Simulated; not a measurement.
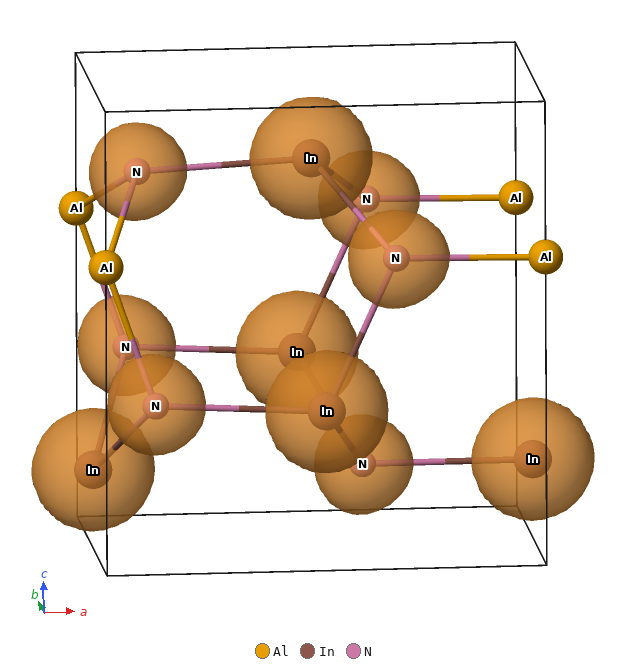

AlIn3N4. Isosurface of the valence charge density (pseudo) at 1.5 e/Å³ (orange), seen at an oblique angle. Sticks mark near contacts.

Space group Pm; started from the ordered alloy on wurtzite lattice prototype, which need not be the ambient phase.

Level of theory: DFT, PBE0, plane waves, PAW.

### How is the density connected at this value?

At this value the density breaks into separate islands; it holds about 55 % of the electrons treated as valence (semicore included). It bridges none of the near contacts. It is pinched off along the sampled Al–N (1.89 Å), In–N (2.12 Å), Al–N (1.99 Å) and In–N (2.16 Å) contacts. On the grid the lowest density along these lines, outside the cores, is 0.58 e/Å³ (Al–N, 1.89 Å), 0.63 e/Å³ (In–N, 2.12 Å), 0.49 e/Å³ (Al–N, 1.99 Å) and 0.58 e/Å³ (In–N, 2.16 Å).

### Does the calculation make it a metal, or give it a gap?

It is gapped, with a Kohn–Sham gap of 2.1 eV on the k-point mesh (the band edges may lie off the mesh, which would make the gap smaller).

Run time: the PBE0 single point behind this (8 atoms in its input) took 77 s on 4 threads of Intel Xeon 6975P-C (Granite Rapids), with a peak memory of 2.9 GiB. Command: `dft run input.yaml --threads 4 --pin off --max-ram 6451MiB --backend cpu --events-out ev --progress --plain --runs-dir out`. The host was shared, and the program was a development build.
